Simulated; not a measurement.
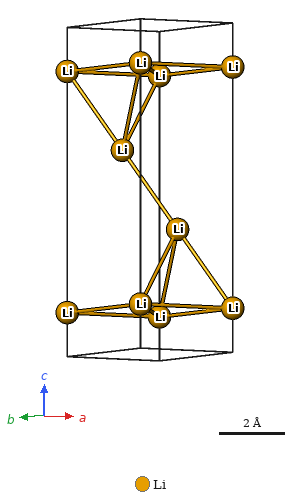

Lattice vibrations of crystalline Li (a generated structure), at the zone centre. Style: ball-and-stick. Shown: the cell of the calculation, from a free direction.

These are results of an electronic-structure code, DFT PBE, scalar-relativistic, plane waves, PAW, not measurements. Set-up: plane-wave cutoff 420 eV; k-point mesh 18 × 18 × 6; occupations fermi dirac; smearing width 0.15 eV; no spin polarisation.

The frequencies depend somewhat on the k-mesh and the smearing.

List the optical modes.

Answer. The calculation's cell holds 4 atoms, so there are 9 optical modes, in 6 levels. The optical modes span 2E_g + E_u + 2A₁g + A₂u. One level is unstable (imaginary frequency).

```
level  symmetry  frequency (cm⁻¹)         activity
    1       E_g               74i     Raman-active
    2       E_u                84  infrared-active
    3       E_g               107     Raman-active
    4       A₁g               234     Raman-active
    5       A₂u               237  infrared-active
    6       A₁g               317     Raman-active
```

In this calculation the crystal has no gap, so free carriers would screen its infrared response.

The displacement patterns (one member of each degenerate set):

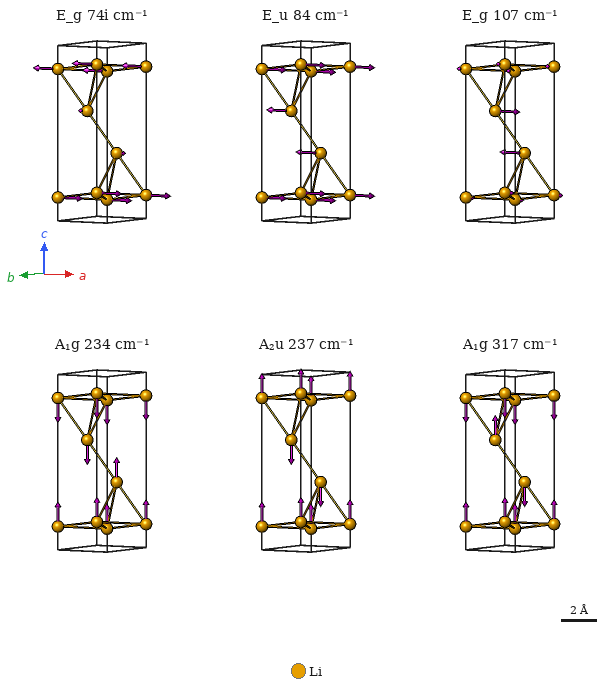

Cost: the PBE phonon run behind this took 4.8 min of wall time on one thread of Arm Neoverse N1, with a peak memory of 1.6 GiB. Launch command: `dft run input.yaml --threads 1 --pin off --max-ram 2560MiB --backend cpu --events-out ev --progress --plain --runs-dir out`. The host was shared, and the program was a development build.
